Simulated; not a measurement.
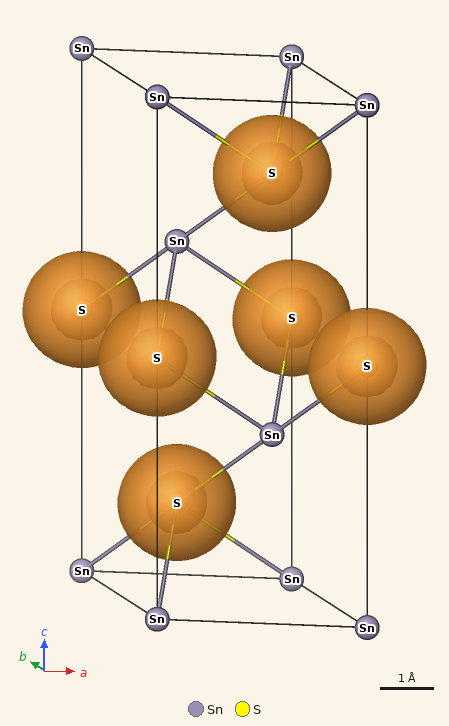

SnS. Isosurface of the ELF at 0.75 (orange), seen slightly off an axis. Core shells and regions of very low density are left out. Sticks mark near contacts.

Space group R-3m; started from the rocksalt prototype, which need not be the ambient phase; changed on purpose from its base cell (epitaxial 111 strain -1.7%).

All numbers below come from DFT, HSE06, plane waves, PAW.

Q: Identify the bonds, lone pairs and shells in this picture.

A: At this value the surface marks out three regions wrapped around S (the valence shell of each), counted in one cell of 6 atoms. Regions shared between cells count once.

Values along the shortest contacts:
Sn–S (2.89 Å): the ELF peaks at about 0.85 in the valence shell of S, 0.8 Å from its nucleus, and drops to about 0.30 between the two atoms.

Timing: the HSE06 single point behind this (2 atoms in its input) took 1.9 min on 4 threads (processor not recorded). Command: `dft run input.yaml --threads 4 --pin off --max-ram 3686MiB --backend cpu --events-out ev --progress --plain --runs-dir out`. The program was a development build.
